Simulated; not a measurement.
Run report: HfN, geometry relaxation (part 2 of 2)

The same run, continued: HfN (slab, 14 atoms in the cell); DFT PBEsol, scalar-relativistic, plane waves, PAW, no spin polarisation; cutoff 420 eV, 11×8×1 k-mesh, Gaussian smearing of 0.1 eV. It belongs to a series of runs on one base structure; here: (1 1 0) slab, atoms relaxed.

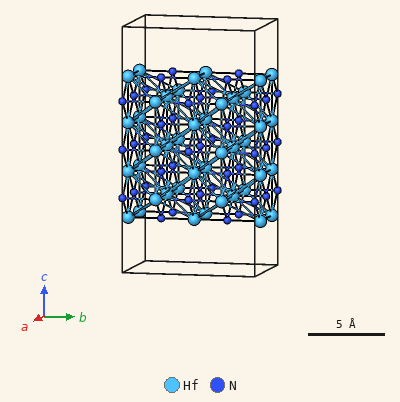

**Figure 1.** The geometry at step 3 of the log (ball-and-stick view of the 2 × 2 repeat of the cell, with the vacuum cut short, seen slightly off an axis).

Output, continued:
```
--- Forces (eV/Å), atoms counted from 1 ---
  atom   1  Hf     0.00000000     0.00000000     0.00969107
  atom   2  N      0.00000000     0.00000000    -0.01625786
  atom   3  Hf     0.00000000     0.00000000     0.00429958
  atom   4  N      0.00000000     0.00000000    -0.01615284
  atom   5  Hf     0.00000000     0.00000000    -0.01611962
  atom   6  N      0.00000000     0.00000000    -0.01398925
  atom   7  Hf     0.00000000     0.00000000     0.00000004
  atom   8  N      0.00000000     0.00000000    -0.00000015
  atom   9  Hf     0.00000000     0.00000000     0.01611884
  atom  10  N      0.00000000     0.00000000     0.01398946
  atom  11  Hf     0.00000000     0.00000000    -0.00429870
  atom  12  N      0.00000000     0.00000000     0.01615224
  atom  13  Hf     0.00000000     0.00000000    -0.00969032
  atom  14  N      0.00000000     0.00000000     0.01625827
  max |Σ_I F_I| component: 7.62e-7 eV/Å
--- Band table (eV; the first three rows and the last of 30) ---
  k-point 0: bands = ["-53.7688", "-53.7650", "-53.7630", "-53.6344", "-53.6324", "-53.3708", "-53.3707", "-22.8891", "-22.8868", "-22.8427", "-22.7215", "-22.6985", "-22.6237", "-22.5451", "-22.4458", "-22.4229", "-22.3967", "-22.3083", "-22.2922", "-22.2872", "-22.2029", "-22.1808", "-22.1523", "-22.0973", "-22.0321", "-22.0203", "-21.8991", "-21.8976", "-8.3283", "-7.7545", "-7.3571", "-6.9045", "-6.8315", "-5.6128", "-5.5628", "-3.7451", "-3.7448", "-3.7399", "-3.7393", "-3.7242", "-3.7239", "-3.7083", "-3.6932", "-3.6932", "-3.6920", "-3.6881", "-3.6881", "-3.6823", "-3.6780", "-3.6728", "-3.6722", "-3.6721", "-3.6636", "-3.6561", "-3.6303", "-3.6303", "-3.5902", "-3.5888", "-3.5760", "-3.5734", "-3.5618", "-3.5597", "-3.5544", "-3.5541", "-3.5518", "-3.5457", "-3.5431", "-3.5274", "-3.5248", "-3.5191", "-3.3193", "-3.3192", "-3.2904", "-3.2896", "-3.2886", "-3.2880", "-3.2847", "-3.2846", "-3.2642", "-3.2641", "-3.2552", "-3.2544", "-3.2201", "-3.2043", "1.4916", "1.7735", "2.5867", "3.1209", "3.2190", "3.3927", "3.4479", "3.4752", "3.5372", "3.6209", "4.1540", "4.4021", "4.4977", "4.5489", "4.9148", "5.1472", "5.8946", "5.9706", "6.2249", "6.2251", "6.6167", "6.7124", "7.8555", "8.6187", "8.7833", "8.9462", "9.0613", "9.2367", "9.2948", "9.5238", "10.0122", "10.1028", "10.1091", "10.4410", "10.9679", "11.0781", "11.3776", "11.4808", "11.5271", "11.5903", "11.5926", "11.9412", "12.0573", "12.5075", "12.5217", "12.6033", "12.7628"]
  k-point 1: bands = ["-53.7678", "-53.7646", "-53.7627", "-53.6352", "-53.6322", "-53.3713", "-53.3713", "-22.9346", "-22.8934", "-22.8789", "-22.7522", "-22.6623", "-22.6195", "-22.5043", "-22.4557", "-22.4145", "-22.3592", "-22.3428", "-22.3024", "-22.2884", "-22.1803", "-22.1583", "-22.1338", "-22.1164", "-22.0423", "-22.0215", "-21.9053", "-21.9039", "-8.2140", "-7.6559", "-7.3007", "-6.8271", "-6.7669", "-5.5440", "-5.4917", "-3.7450", "-3.7450", "-3.7396", "-3.7390", "-3.7213", "-3.7213", "-3.7029", "-3.6931", "-3.6931", "-3.6907", "-3.6884", "-3.6877", "-3.6825", "-3.6770", "-3.6707", "-3.6649", "-3.6634", "-3.6623", "-3.6556", "-3.6298", "-3.6298", "-3.5830", "-3.5826", "-3.5769", "-3.5719", "-3.5609", "-3.5606", "-3.5556", "-3.5529", "-3.5507", "-3.5443", "-3.5438", "-3.5277", "-3.5239", "-3.5145", "-3.3126", "-3.3126", "-3.2898", "-3.2889", "-3.2876", "-3.2872", "-3.2846", "-3.2844", "-3.2639", "-3.2638", "-3.2551", "-3.2544", "-3.2156", "-3.1978", "1.3411", "1.6026", "2.4288", "2.8235", "3.0685", "3.1904", "3.4142", "3.4232", "3.4810", "3.5627", "3.8984", "4.3221", "4.4928", "4.4975", "4.8125", "4.8294", "5.4829", "5.5851", "5.9227", "6.1395", "6.5799", "6.5984", "7.8926", "8.5938", "8.8408", "9.1428", "9.1438", "9.2158", "9.5807", "9.6114", "10.0711", "10.1878", "10.3552", "10.5350", "10.8374", "11.4866", "11.5658", "11.6320", "11.6382", "11.9742", "12.0644", "12.1990", "12.4208", "12.6072", "12.6098", "12.8370", "12.8558"]
  k-point 2: bands = ["-53.7655", "-53.7638", "-53.7618", "-53.6372", "-53.6317", "-53.3725", "-53.3725", "-23.0179", "-22.9563", "-22.8511", "-22.8480", "-22.6042", "-22.6022", "-22.5279", "-22.4130", "-22.3920", "-22.3521", "-22.3116", "-22.2872", "-22.2792", "-22.1788", "-22.1745", "-22.1207", "-22.1160", "-22.0452", "-22.0155", "-21.9208", "-21.9201", "-7.9114", "-7.4010", "-7.1738", "-6.6282", "-6.6080", "-5.3727", "-5.3143", "-3.7451", "-3.7447", "-3.7389", "-3.7385", "-3.7153", "-3.7151", "-3.6930", "-3.6930", "-3.6911", "-3.6874", "-3.6871", "-3.6834", "-3.6823", "-3.6723", "-3.6630", "-3.6610", "-3.6542", "-3.6436", "-3.6406", "-3.6286", "-3.6286", "-3.5789", "-3.5698", "-3.5692", "-3.5673", "-3.5601", "-3.5583", "-3.5576", "-3.5501", "-3.5479", "-3.5454", "-3.5355", "-3.5285", "-3.5219", "-3.5014", "-3.2978", "-3.2978", "-3.2884", "-3.2872", "-3.2858", "-3.2855", "-3.2809", "-3.2804", "-3.2632", "-3.2632", "-3.2549", "-3.2541", "-3.2016", "-3.1762", "0.9586", "1.1787", "2.0124", "2.1674", "2.6399", "2.9478", "3.1464", "3.2039", "3.3008", "3.4333", "3.5945", "3.8112", "3.9771", "4.3743", "4.5196", "4.6497", "4.6500", "4.7436", "5.7585", "5.9618", "6.3443", "6.5741", "7.9827", "8.5442", "8.8751", "8.9379", "9.7452", "10.0015", "10.0095", "10.1968", "10.3253", "10.5816", "10.7627", "11.0020", "11.0225", "11.6605", "11.7336", "11.8481", "12.0676", "12.0730", "12.3036", "12.6969", "12.8218", "12.9639", "13.0365", "13.0939", "13.5801"]
  k-point 29: bands = ["-53.7422", "-53.7421", "-53.7385", "-53.6190", "-53.6101", "-53.3526", "-53.3525", "-23.0613", "-23.0428", "-22.9437", "-22.8330", "-22.7955", "-22.7591", "-22.7209", "-22.7182", "-22.6551", "-22.6033", "-22.4336", "-22.4244", "-22.3675", "-22.3382", "-22.2562", "-22.1270", "-22.1183", "-22.1034", "-22.0913", "-22.0851", "-22.0765", "-6.8753", "-6.7063", "-6.6124", "-6.2128", "-6.1605", "-4.8117", "-4.8012", "-3.7239", "-3.7239", "-3.7195", "-3.7193", "-3.7137", "-3.7136", "-3.6909", "-3.6908", "-3.6894", "-3.6890", "-3.6878", "-3.6858", "-3.6732", "-3.6557", "-3.6521", "-3.6488", "-3.6480", "-3.6252", "-3.6103", "-3.5826", "-3.5727", "-3.5694", "-3.5662", "-3.5589", "-3.5532", "-3.5454", "-3.5374", "-3.5331", "-3.5304", "-3.5251", "-3.5247", "-3.5221", "-3.4914", "-3.4657", "-3.4519", "-3.2976", "-3.2975", "-3.2881", "-3.2871", "-3.2871", "-3.2860", "-3.2692", "-3.2688", "-3.2520", "-3.2520", "-3.2157", "-3.2121", "-3.1445", "-3.1268", "0.3284", "0.4258", "1.1964", "1.2563", "2.1384", "2.3116", "2.7863", "2.8900", "2.9219", "2.9540", "2.9685", "3.1261", "3.2329", "3.3233", "3.3463", "3.8770", "4.0396", "4.4896", "4.4925", "5.4521", "5.4549", "9.2581", "9.2610", "10.3653", "10.4054", "10.4758", "10.4795", "10.7216", "10.9472", "11.2024", "11.2540", "11.4678", "11.6002", "11.6640", "11.8220", "12.0613", "12.2106", "12.2884", "12.7113", "12.7656", "12.8933", "13.5190", "13.5465", "14.0902", "14.3624", "14.5724", "14.6495"]
--- Relaxed structure (4 steps of the walk, 4 accepted, 0 SCFs on fresh bases) ---
  F+E_penalty+E_count = -111856.42445774 eV   max|allowed force component| = 1.626e-2 eV/Å
  atoms:
    - { symbol: Hf, position: [0.5000000000000001, 0.0, 0.3090752098898941] }
    - { symbol: N, position: [0.5000000000000001, 0.5000000000000001, 0.3091248702404854] }
    - { symbol: Hf, position: [0.0, 0.5000000000000001, 0.367628166033334] }
    - { symbol: N, position: [0.0, 0.0, 0.36890641014194525] }
    - { symbol: Hf, position: [0.5000000000000001, 0.0, 0.434236347038207] }
    - { symbol: N, position: [0.5000000000000001, 0.5000000000000001, 0.4360191623628401] }
    - { symbol: Hf, position: [0.0, 0.5000000000000001, 0.49999999979751697] }
    - { symbol: N, position: [0.0, 0.0, 0.5000000019468464] }
    - { symbol: Hf, position: [0.5000000000000001, 0.0, 0.5657636565965386] }
    - { symbol: N, position: [0.5000000000000001, 0.5000000000000001, 0.5639808359497382] }
    - { symbol: Hf, position: [0.0, 0.5000000000000001, 0.6323718326532292] }
    - { symbol: N, position: [0.0, 0.0, 0.6310935932838495] }
    - { symbol: Hf, position: [0.5000000000000001, 0.0, 0.6909247853238071] }
    - { symbol: N, position: [0.5000000000000001, 0.5000000000000001, 0.6908751287417692] }
```

Trajectory as extended XYZ (Å, eV, eV/Å), 4 frames, from step=1 to step=4:
```
14
Lattice="3.1831 0.0000 0.0000 0.0000 4.5016 0.0000 0.0000 0.0000 24.5492" Properties=species:S:1:pos:R:3:forces:R:3 step=1 energy=-111856.11247
Hf    1.5915    0.0000    7.5000    0.0000   0.0000   0.8853
N     1.5915    2.2508    7.5000    0.0000   0.0000   1.0416
Hf    0.0000    2.2508    9.0915    0.0000   0.0000  -1.4129
N     0.0000    0.0000    9.0915    0.0000   0.0000  -0.6106
Hf    1.5915    0.0000   10.6831    0.0000   0.0000  -0.4317
N     1.5915    2.2508   10.6831    0.0000   0.0000   0.1890
Hf    0.0000    2.2508   12.2746    0.0000   0.0000   0.0000
N     0.0000    0.0000   12.2746    0.0000   0.0000   0.0000
Hf    1.5915    0.0000   13.8662    0.0000   0.0000   0.4317
N     1.5915    2.2508   13.8662    0.0000   0.0000  -0.1890
Hf    0.0000    2.2508   15.4577    0.0000   0.0000   1.4129
N     0.0000    0.0000   15.4577    0.0000   0.0000   0.6106
Hf    1.5915    0.0000   17.0492    0.0000   0.0000  -0.8853
N     1.5915    2.2508   17.0492    0.0000   0.0000  -1.0416
14
Lattice="3.1831 0.0000 0.0000 0.0000 4.5016 0.0000 0.0000 0.0000 24.5492" Properties=species:S:1:pos:R:3:forces:R:3 step=2 energy=-111856.39190
Hf    1.5915    0.0000    7.5979    0.0000   0.0000  -0.0329
N     1.5915    2.2508    7.5868    0.0000   0.0000   0.0680
Hf    0.0000    2.2508    9.0428    0.0000   0.0000  -0.3228
N     0.0000    0.0000    9.0826    0.0000   0.0000  -0.2814
Hf    1.5915    0.0000   10.6539    0.0000   0.0000   0.2549
N     1.5915    2.2508   10.6696    0.0000   0.0000   0.5214
Hf    0.0000    2.2508   12.2746    0.0000   0.0000   0.0000
N     0.0000    0.0000   12.2746    0.0000   0.0000   0.0000
Hf    1.5915    0.0000   13.8953    0.0000   0.0000  -0.2549
N     1.5915    2.2508   13.8797    0.0000   0.0000  -0.5214
Hf    0.0000    2.2508   15.5064    0.0000   0.0000   0.3228
N     0.0000    0.0000   15.4666    0.0000   0.0000   0.2814
Hf    1.5915    0.0000   16.9513    0.0000   0.0000   0.0329
N     1.5915    2.2508   16.9624    0.0000   0.0000  -0.0680
14
Lattice="3.1831 0.0000 0.0000 0.0000 4.5016 0.0000 0.0000 0.0000 24.5492" Properties=species:S:1:pos:R:3:forces:R:3 step=3 energy=-111856.42398
Hf    1.5915    0.0000    7.5787    0.0000   0.0000   0.0364
N     1.5915    2.2508    7.5818    0.0000   0.0000  -0.0010
Hf    0.0000    2.2508    9.0198    0.0000   0.0000  -0.0053
N     0.0000    0.0000    9.0520    0.0000   0.0000  -0.0278
Hf    1.5915    0.0000   10.6555    0.0000   0.0000   0.0229
N     1.5915    2.2508   10.6961    0.0000   0.0000   0.0570
Hf    0.0000    2.2508   12.2746    0.0000   0.0000   0.0000
N     0.0000    0.0000   12.2746    0.0000   0.0000   0.0000
Hf    1.5915    0.0000   13.8937    0.0000   0.0000  -0.0229
N     1.5915    2.2508   13.8531    0.0000   0.0000  -0.0570
Hf    0.0000    2.2508   15.5295    0.0000   0.0000   0.0053
N     0.0000    0.0000   15.4972    0.0000   0.0000   0.0278
Hf    1.5915    0.0000   16.9705    0.0000   0.0000  -0.0364
N     1.5915    2.2508   16.9674    0.0000   0.0000   0.0010
14
Lattice="3.1831 0.0000 0.0000 0.0000 4.5016 0.0000 0.0000 0.0000 24.5492" Properties=species:S:1:pos:R:3:forces:R:3 step=4 energy=-111856.42446
Hf    1.5915    0.0000    7.5876    0.0000   0.0000   0.0097
N     1.5915    2.2508    7.5888    0.0000   0.0000  -0.0163
Hf    0.0000    2.2508    9.0250    0.0000   0.0000   0.0043
N     0.0000    0.0000    9.0564    0.0000   0.0000  -0.0162
Hf    1.5915    0.0000   10.6602    0.0000   0.0000  -0.0161
N     1.5915    2.2508   10.7039    0.0000   0.0000  -0.0140
Hf    0.0000    2.2508   12.2746    0.0000   0.0000   0.0000
N     0.0000    0.0000   12.2746    0.0000   0.0000   0.0000
Hf    1.5915    0.0000   13.8891    0.0000   0.0000   0.0161
N     1.5915    2.2508   13.8453    0.0000   0.0000   0.0140
Hf    0.0000    2.2508   15.5242    0.0000   0.0000  -0.0043
N     0.0000    0.0000   15.4929    0.0000   0.0000   0.0162
Hf    1.5915    0.0000   16.9617    0.0000   0.0000  -0.0097
N     1.5915    2.2508   16.9605    0.0000   0.0000   0.0163
```

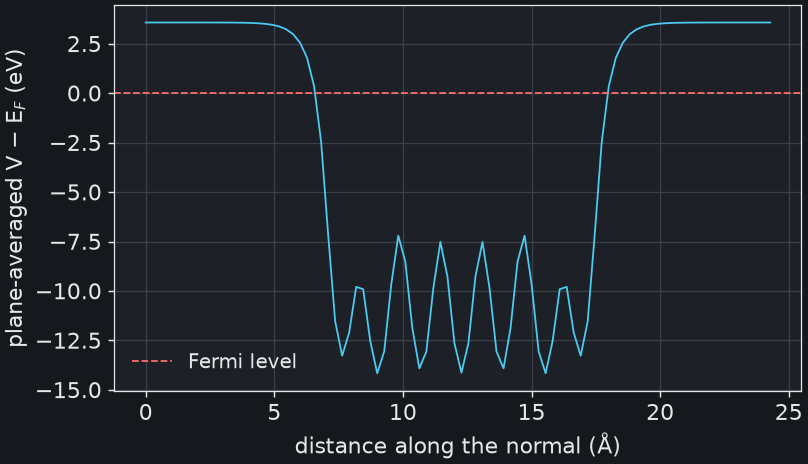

**Figure 2.** Plane average of the electrostatic potential energy of an electron across the cell, from the Fermi level. The vacuum level lies 3.58 eV above the Fermi level.

The run was set up as follows.

Input file:
```yaml
crystal:
  lattice:
    - [3.1830776068, 0.0, 0.0]
    - [0.0, 4.5015515216, 0.0]
    - [0.0, 0.0, 24.5492328204]
  atoms:
    - { symbol: Hf, position: [0.5, 0.0, 0.3055085287] }
    - { symbol: "N", position: [0.5, 0.5, 0.3055085287] }
    - { symbol: Hf, position: [0.0, 0.5, 0.3703390191] }
    - { symbol: "N", position: [0.0, 0.0, 0.3703390191] }
    - { symbol: Hf, position: [0.5, 0.0, 0.4351695096] }
    - { symbol: "N", position: [0.5, 0.5, 0.4351695096] }
    - { symbol: Hf, position: [0.0, 0.5, 0.5] }
    - { symbol: "N", position: [0.0, 0.0, 0.5] }
    - { symbol: Hf, position: [0.5, 0.0, 0.5648304904] }
    - { symbol: "N", position: [0.5, 0.5, 0.5648304904] }
    - { symbol: Hf, position: [0.0, 0.5, 0.6296609809] }
    - { symbol: "N", position: [0.0, 0.0, 0.6296609809] }
    - { symbol: Hf, position: [0.5, 0.0, 0.6944914713] }
    - { symbol: "N", position: [0.5, 0.5, 0.6944914713] }
basis:
  ecutwfc: 420
kpoints:
  mp_grid: { grid: [11, 8, 1] }
hamiltonian:
  xc: pbesol
scf:
  occupations: { method: gaussian, width: 0.1 }
output:
  forces: true
  eigenvalues: true
relax:
  adjacent_minimum: "off"
  f_tol: 0.02
  max_steps: 60
efield:
  axis: 3
  dipole_correction: true
  ramp_width: 0.04
```

Launch command:
```bash
dft run input.yaml --threads 2 --pin off --max-ram 4096MiB --backend cpu --events-out ev --progress --plain --runs-dir out
```

Results in brief:

- outcome: converged
- electrons treated: 217
- free energy: −111856.4245 eV
- work function, top face: 3.58 eV
- work function, bottom face: 3.58 eV
- Fermi energy: 8.870 eV
- gap on the k-point mesh: none (metallic)
- final volume: 351.76 Å³
- work function (upper face): 3.58 eV
- largest force (length of the vector) at the end: 0.016 eV/Å
- hardware: 2 threads of Intel Xeon (Granite Rapids), 64 GiB of memory available, shared host
- wall time: 3.2 min (CPU time 6.3 min)
- peak memory: 1.6 GiB

Spin–orbit coupling is left out, which matters for Hf. The cell holds an odd number of electrons but the run has no spin polarisation.
